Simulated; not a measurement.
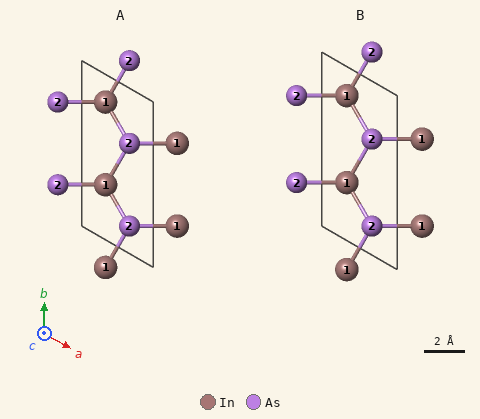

Two geometries of a slab of composition InAs (coarse preliminary run), drawn at one scale. One is the start of a relaxation, the other its converged end. The picture is a ball-and-stick view of the 1 × 2 repeat of the cell, outlined in the plane, without the vacuum, seen along the c axis.

Method: DFT PBE, scalar-relativistic, plane waves, PAW. Settings: plane-wave cutoff 420 eV; k-point mesh 6 × 6 × 1; occupations gaussian; smearing width 0.1 eV; no spin polarisation; cell and atoms relaxed; force threshold 0.05 eV/Å; at most 80 steps.

Q: Which geometry has the lower energy?

A: Structure B is the relaxed one. The largest moves relative to the cell and the layer's centre, 0.061 Å, are those of In1 and As2. In1 goes along the normal (−c). By element the largest moves are In 0.061 Å, As 0.061 Å. In the plane the drawn cell goes a 4.145 → 4.360 Å (+5.2 %), b 8.291 → 8.720 Å (+5.2 %). Among the contacts that change: In1–As2 2.453 → 2.603 Å. The energy falls by 0.249 eV per cell of the calculation in 4 accepted moves (5 points after the start). Largest force component: 0.67 eV/Å at the start, under 0.0001 eV/Å at the end. At 1 point the geometry stayed and the basis and grid were re-selected for the new cell (energy shift of 1.2 meV per cell of the calculation at most each time). The program noted that it reset the height of the cell. The run took 12 s on 4 threads of AMD EPYC 7R43 64-Core Processor (Zen 3), with other jobs on the host, peak memory 0.7 GiB.
